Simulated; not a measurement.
# SiC: a changed input and its effect

System: SiC (Fm-3m, 2 atoms in the cell).
Method of the first run: DFT, r2SCAN, plane waves, PAW, no spin polarisation.

The structure is a generated one, with these elements put on the sites of a known structure type; it need not be a known phase. Text and figures count atoms from 1; the logs count them from 0 in places.

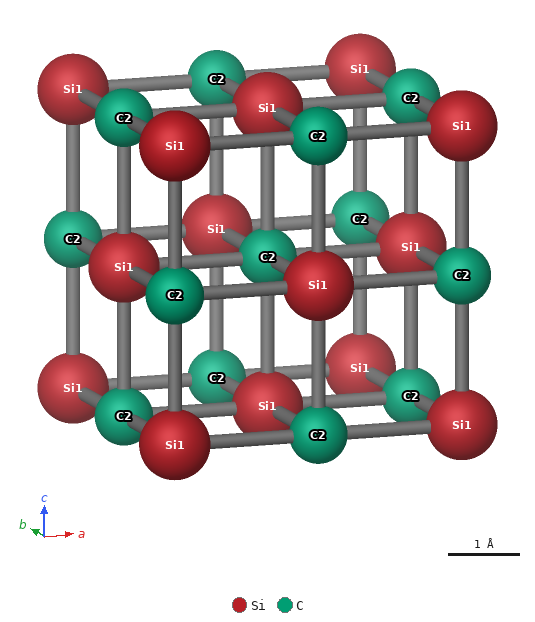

**Figure 1.** The input geometry (ball-and-stick view of the cell 4 times as large as that of the calculation, set on its symmetry axes, seen slightly off an axis; atoms are numbered from 1 in the order of the input). Near neighbours in the crystal (not all of them lie inside the picture): Si has 6 C at 2.17 Å; C has 6 Si at 2.17 Å.

## Input file, the first run
```yaml
crystal:
  lattice:
    - [0.0, 2.169933, 2.169933]
    - [2.169933, 0.0, 2.169933]
    - [2.169933, 2.169933, 0.0]
  atoms:
    - { symbol: Si, position: [0.0, 0.0, 0.0] }
    - { symbol: C, position: [0.5, 0.5, 0.5] }
  symmetry: { tolerance: 0.0003 }
kpoints:
  mp_grid: { grid: [7, 7, 7], shift: [0, 0, 0] }
magnetization:
  spin_polarized: false
scf:
  occupations: { method: fermi_dirac, width: 0.01 }
  convergence: { dr2_threshold: 1.0e-11 }
hamiltonian:
  pseudopotentials: { kind: paw }
  xc: r2scan
basis:
  ecutwfc: 500
output:
  forces: true
  stress: true
  eigenvalues: true
  write_density: true
  write_potential: true
  elf: true
  volumetric_format: npy
```

Command:
```bash
dft run input.yaml --threads 1 --pin off --max-ram 2560MiB --backend cpu --events-out ev --progress --plain --runs-dir out
```

Hardware: 1 thread of Arm Neoverse V1, 24 GiB of memory available, shared host.

## Output, shortened to warnings, some set-up lines, iterations and results (the first run)
```
Basis set: ecut = 500 eV, 531 PW (Γ), exchange–correlation on 96×96×96 points (64 copies of the dense FFT grid, shifted against one another)
Symmetry: 48 space group operations
k-points: 20 of 343
Initial density: superposition of atomic densities (neutral atoms: chi_scale 0, normalization atom), corrected by the library's trained network
[...]
SCF iter   1: F=—  HF=-889.071646 eV  |F-HF|=—  |Δ(HF+E_count)|=         —  Δρ=6.90e-3  dr2=9.03e-3  dr2_τ=9.48e-2  ethr=1.77e-3  ⟨swp⟩=6.1  Hψ=1318  notcnv=0
SCF iter   2: F=—  HF=-889.123585 eV  |F-HF|=—  |Δ(HF+E_count)|=   5.19e-2  Δρ=4.01e-3  dr2=1.76e-3  dr2_τ=5.19e-5  ethr=1.13e-4  ⟨swp⟩=2.0  Hψ=479  notcnv=0  defer=1
SCF iter   3: F=—  HF=-889.123551 eV  |F-HF|=—  |Δ(HF+E_count)|=   3.48e-5  Δρ=4.36e-4  dr2=2.48e-5  dr2_τ=1.18e-5  ethr=2.20e-5  ⟨swp⟩=3.0  Hψ=302  notcnv=0  defer=1
SCF iter   4: F=—  HF=-889.123556 eV  |F-HF|=—  |Δ(HF+E_count)|=   5.60e-6  Δρ=1.07e-4  dr2=2.68e-6  dr2_τ=1.85e-7  ethr=3.10e-7  ⟨swp⟩=2.6  Hψ=234  notcnv=0  defer=1
SCF iter   5: F=—  HF=-889.123559 eV  |F-HF|=—  |Δ(HF+E_count)|=   3.05e-6  Δρ=2.62e-5  dr2=5.10e-8  dr2_τ=6.73e-9  ethr=3.35e-8  ⟨swp⟩=2.3  Hψ=220  notcnv=0  defer=1
SCF iter   6: F=—  HF=-889.123560 eV  |F-HF|=—  |Δ(HF+E_count)|=   8.72e-7  Δρ=5.03e-6  dr2=4.65e-9  dr2_τ=2.94e-10  ethr=6.37e-10  ⟨swp⟩=2.2  Hψ=230  notcnv=0  defer=1
SCF iter   7: F=—  HF=-889.123560 eV  |F-HF|=—  |Δ(HF+E_count)|=  9.04e-10  Δρ=6.34e-7  dr2=9.27e-11  dr2_τ=1.90e-12  ethr=5.81e-11  ⟨swp⟩=2.4  Hψ=230  notcnv=0  defer=1
SCF iter   8: F=-889.123560 eV  HF=-889.123560 eV  |F-HF|=1.14e-13  |Δ(HF+E_count)|=  1.67e-11  Δρ=1.70e-7  dr2=6.80e-12  dr2_τ=2.00e-13  ethr=1.00e-12  ⟨swp⟩=5.5  Hψ=576  …
SCF 1 converged in 8 iterations: F = -889.123560 eV  dr2 = 6.80e-12
SCF converged after 8 iterations
Free energy (F): -889.123560 eV
Harris-Foulkes:  -889.123560 eV  (|F-HF|=1.14e-13)
Internal energy: -889.123110 eV  (E = F + TS)
E sigma→0 (E₀):  -889.123335 eV
Entropy (-TS):   -0.000450 eV (-0.225 meV/atom)
Fermi energy:    10.626859 eV
--- Per-component energies (eV) ---
  E_band       = 33.276503
  E_kinetic    = 127.517640
  E_local      = -65.983862  (includes V_loc(G=0)·N_el)
  E_nonlocal   = 47.203280
  E_hartree    = 20.783489
  E_xc         = -98.293790
  E_vxc        = -114.913534  (∫ρ·V_xc dr)
  E_paw        = -618.996397  (= ΣΔE_a)
  E_vpaw       = -7.759002  (= ΣTr[D̂ρ^β])
  E_aug_tail   = 0.000008  (compensation charges beyond the density's cutoff)
  E_vtau       = 5.645017  (kinetic-family band-sum trace: ∫τ·v_τ [+ j·A + Jᵃ·Aᵃ] dr)
  E_ewald      = -301.252271
  E_core_change = -0.101207  (= ΣΔE_core)
  E_smearing   = -0.000450  (= −TS)
  E_closure    = -0.000000  (closes the sum)
  Σ components = -889.123560   (vs F -889.123560, Δ=0.00e0)
--- Forces (eV/Å), atoms counted from 1 ---
  atom   1  Si    -0.00000000     0.00000000    -0.00000000
  atom   2  C      0.00000000    -0.00000000    -0.00000000
  max |Σ_I F_I| component: 4.01e-30 eV/Å
--- Stress (GPa, compression-positive) ---
      -36.075205      -0.000000      -0.000000
        0.000000     -36.075205      -0.000000
       -0.000000       0.000000     -36.075205
  P = ⅓ Tr σ = -36.0752 GPa (-360.752 kbar)
```

For the second run the input was changed thus:
```diff
-  occupations: { method: fermi_dirac, width: 0.01 }
-  convergence: { dr2_threshold: 1.0e-11 }
+  occupations: { method: fermi_dirac }
```

Predict how the results change.

The energy of the second run (smearing taken to zero) is 0.07 meV per atom lower, which comes mainly from the change of smearing; a solver setting shouldn't move a converged energy. The SCF takes 6 iterations against 8.

## Output, shortened to warnings, some set-up lines, iterations and results (the second run)
```
Basis set: ecut = 500 eV, 531 PW (Γ), exchange–correlation on 96×96×96 points (64 copies of the dense FFT grid, shifted against one another)
Symmetry: 48 space group operations
k-points: 20 of 343
Initial density: superposition of atomic densities (neutral atoms: chi_scale 0, normalization atom), corrected by the library's trained network
[...]
SCF iter   1: F=—  HF=-889.078066 eV  |F-HF|=—  |Δ(HF+E_count)|=         —  Δρ=6.85e-3  dr2=8.87e-3  dr2_τ=9.47e-2  ethr=1.77e-3  ⟨swp⟩=5.2  Hψ=1272  notcnv=0
SCF iter   2: F=—  HF=-889.130139 eV  |F-HF|=—  |Δ(HF+E_count)|=   5.21e-2  Δρ=3.99e-3  dr2=1.75e-3  dr2_τ=5.09e-5  ethr=1.11e-4  ⟨swp⟩=2.0  Hψ=480  notcnv=0
SCF iter   3: F=—  HF=-889.130115 eV  |F-HF|=—  |Δ(HF+E_count)|=   2.45e-5  Δρ=4.21e-4  dr2=2.20e-5  dr2_τ=1.11e-5  ethr=2.19e-5  ⟨swp⟩=2.0  Hψ=226  notcnv=0
SCF iter   4: F=—  HF=-889.130124 eV  |F-HF|=—  |Δ(HF+E_count)|=   9.28e-6  Δρ=1.06e-4  dr2=2.57e-6  dr2_τ=1.77e-7  ethr=2.75e-7  ⟨swp⟩=2.7  Hψ=239  notcnv=0
SCF iter   5: F=-889.130124 eV  HF=-889.130124 eV  |F-HF|=7.34e-8  |Δ(HF+E_count)|=   3.93e-7  Δρ=2.72e-5  dr2=6.57e-8  dr2_τ=8.88e-9  ethr=3.22e-8  ⟨swp⟩=2.4  Hψ=224  …
SCF iter   6: F=-889.130124 eV  HF=-889.130124 eV  |F-HF|=1.32e-9  |Δ(HF+E_count)|=   8.57e-8  Δρ=5.78e-6  dr2=6.43e-9  dr2_τ=3.43e-10  ethr=8.21e-10  ⟨swp⟩=5.5  Hψ=832  …
SCF 1 converged in 6 iterations: F = -889.130124 eV  dr2 = 6.43e-9
SCF converged after 6 iterations
Free energy (F): -889.130124 eV
Harris-Foulkes:  -889.130124 eV  (|F-HF|=1.32e-9)
Internal energy: -889.116826 eV  (E = F + TS)
E sigma→0 (E₀):  -889.123475 eV
Entropy (-TS):   -0.013298 eV (-6.649 meV/atom)
Fermi energy:    10.727526 eV
--- Per-component energies (eV) ---
  E_band       = 33.282143
  E_kinetic    = 127.525264
  E_local      = -65.995842  (includes V_loc(G=0)·N_el)
  E_nonlocal   = 47.217375
  E_hartree    = 20.783122
  E_xc         = -98.295515
  E_vxc        = -114.915442  (∫ρ·V_xc dr)
  E_paw        = -618.997761  (= ΣΔE_a)
  E_vpaw       = -7.759975  (= ΣTr[D̂ρ^β])
  E_aug_tail   = 0.000008  (compensation charges beyond the density's cutoff)
  E_vtau       = 5.645118  (kinetic-family band-sum trace: ∫τ·v_τ [+ j·A + Jᵃ·Aᵃ] dr)
  E_ewald      = -301.252271
  E_core_change = -0.101207  (= ΣΔE_core)
  E_smearing   = -0.013298  (= −TS)
  E_closure    = -0.000000  (closes the sum)
  Σ components = -889.130124   (vs F -889.130124, Δ=0.00e0)
--- Forces (eV/Å), atoms counted from 1 ---
  atom   1  Si    -0.00000000     0.00000000    -0.00000000
  atom   2  C      0.00000000    -0.00000000    -0.00000000
  max |Σ_I F_I| component: 3.71e-30 eV/Å
--- Stress (GPa, compression-positive) ---
      -35.935797       0.000000       0.000000
        0.000000     -35.935797       0.000000
        0.000000       0.000000     -35.935797
  P = ⅓ Tr σ = -35.9358 GPa (-359.358 kbar)
```

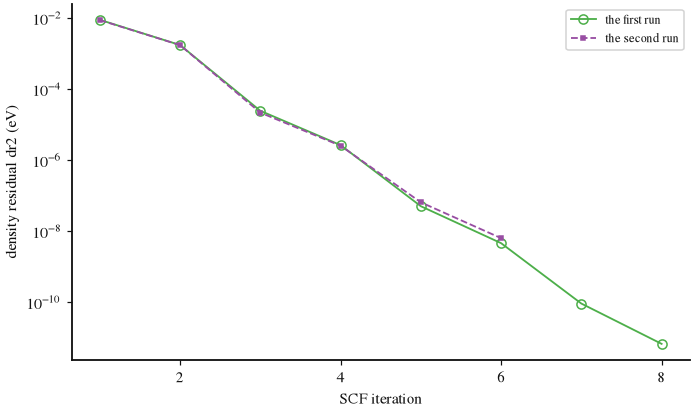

**Figure 2.** Convergence of the two runs: density residual dr2 against the SCF iteration. The first run takes 8 iterations in all, and the second run takes 6.

## The two runs side by side

```csv
quantity,the first run,the second run
outcome,converged,converged
free energy per atom (eV),−444.5618,−444.5651
"energy per atom, smearing taken to zero (eV)",−444.5617,−444.5617
pressure (GPa),−36.08,−35.94
largest force (eV/Å),0.000,0.000
SCF iterations,8,6
irreducible k-points,20,20
plane waves at Γ,531,531
wall time (shared host),1.4 s,1.4 s
```

For both runs: The cell is under a tension of 36 GPa at this level, so it is not at its volume of zero pressure.
